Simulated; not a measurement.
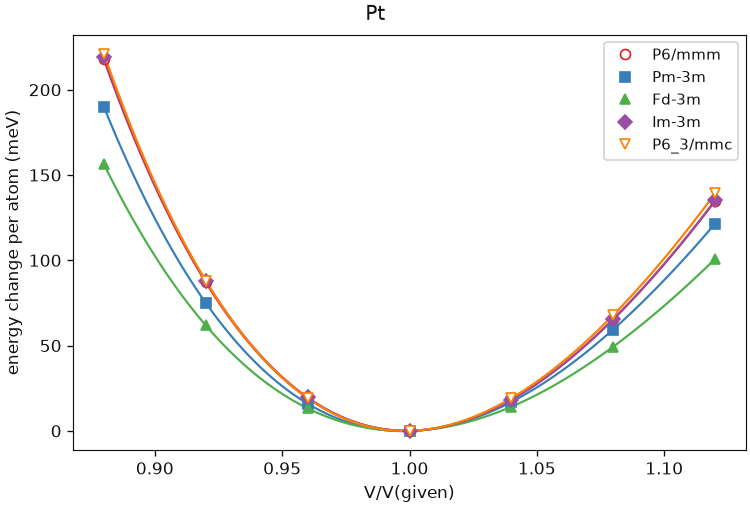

Calculation: plane-wave DFT, scalar-relativistic PAW made under PBE with cores redone for the functional, no dispersion; the given relaxed cell is scaled uniformly, energy at zero smearing counts from the unscaled cell, pressure at the given Fermi-Dirac smearing is positive in compression. Level: PBE, no spin polarisation.

wave cutoff 420 eV; smearing width 0.1 eV.

Figure. Energy change per atom against V/V(given), with one curve for each structure, for Pt. Each energy curve has its own zero, so the curves don't rank the structures.

Settings that differ: P6/mmm: k mesh 9×9×13; Pm-3m: k mesh 13×13×13; Fd-3m: k mesh 11×11×11; Im-3m: k mesh 16×16×16; P6_3/mmc: k mesh 15×15×4; V(given) differs: P6/mmm 16.04 Å³/atom, Pm-3m 18.10 Å³/atom, Fd-3m 24.13 Å³/atom, Im-3m 15.85 Å³/atom, P6_3/mmc 15.71 Å³/atom.

The fitted equilibrium volumes, smallest first, are P6_3/mmc 15.69, Im-3m 15.84, P6/mmm 16.02, Pm-3m 18.06, Fd-3m 24.08 Å³/atom. The fitted bulk moduli, smallest first, are Fd-3m 114, Pm-3m 185, P6/mmm 234, Im-3m 238, P6_3/mmc 245 GPa.

One of the inputs:
```
crystal:
  lattice:
    - [0.0, 2.8508257085, 2.8508257085]
    - [2.8508257085, 0.0, 2.8508257085]
    - [2.8508257085, 2.8508257085, 0.0]
  atoms:
    - { symbol: Pt, position: [0.125, 0.125, 0.125] }
    - { symbol: Pt, position: [0.875, 0.875, 0.875] }
hamiltonian:
  xc: pbe
  pseudopotentials:
    kind: paw
    paw:
      Pt: "pseudopotentials/Pt.paw"
basis:
  ecutwfc: 420
  fft_grid_basis: typed
kpoints:
  mp_grid: { grid: [11, 11, 11], shift: [0, 0, 0] }
magnetization:
  spin_polarized: false
scf:
  occupations: { method: fermi_dirac, width: 0.1 }
  lower_state_search: "off"
output:
  stress: true
```

Command:
```bash
dft run input.yaml --threads 1 --pin off --max-ram 3584MiB --backend cpu --events-out ev --progress --plain --runs-dir out
```

Timing: 35 timed runs behind this (PBE equation of state) needed 1.3 to 18 s of wall time each (median 3.9 s), on one thread of Intel Xeon Platinum 8259CL (Skylake/Cascade Lake). The hosts were shared with other jobs. The program was a development build.
